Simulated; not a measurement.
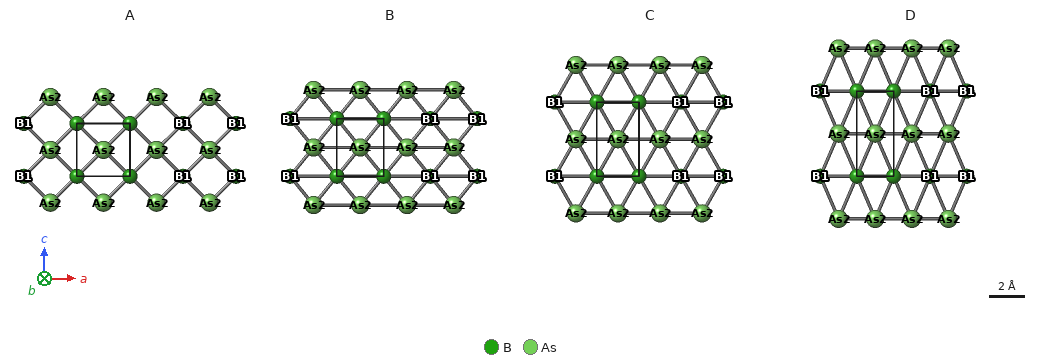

4 geometries from one relaxation of a crystal of BAs (a generated structure, set up in Pmmm), in shuffled order. The picture is a ball-and-stick view of the cell of the calculation, repeated 2 × 1 × 1 with one cell outlined, seen along the b axis.

The run lets cell and atoms move.

These are results of Kohn-Sham DFT of a periodic cell, HSE06, built-in PAW, not measurements. Set-up: plane-wave cutoff 420 eV; k-point mesh 6 × 4 × 3; occupations fermi-dirac; smearing width 0.05 eV; no spin polarisation; cell and atoms relaxed; force threshold 0.01 eV/Å; at most 40 steps.

### Order the frames from highest to lowest energy.

D, C, B, A. They are steps 0, 4, 8, 30, at +1222 meV per atom, +567 meV per atom, +238 meV per atom relative to the last. The atoms keep their places relative to the cell (all moves are under 0.005 Å). The volume changes by −25.1 %, with a 2.128 → 3.083 Å (+44.9 %), b 3.174 → 2.647 Å (−16.6 %), c 4.951 → 3.069 Å (−38.0 %). Near-neighbour distances that change, for instance: As2–As2 4.951 → 3.069 Å, B1–B1 2.128 → 3.083 Å, As2–As2 (another image) 2.128 → 3.083 Å, As2–As2 (another image) 3.174 → 2.647 Å. The space group stays Pmmm (No. 47). The energy falls by 1222 meV per atom in 25 accepted moves (30 points after the start). All forces vanish by symmetry, so only the cell relaxes. The pressure goes from 6.26 to 0.01 GPa. The line search rejected the trial steps at points 22, 23 of the run, counted from 0. The SCF was repeated 3 times at an unchanged geometry on a basis and grid sized afresh for the cell, which shifted the energy by 35.9 meV per atom at most.

Limits of the set-up: the k-point mesh may be coarse for a cell with partly filled bands.

The HSE06 cell relaxation behind this (2 atoms in its input) took 2.4 min (wall time) on one NVIDIA H100 GPU, with 2 threads of AMD EPYC 7R13 (Zen 3). The host was shared, so the time is rough. The program was a development build.
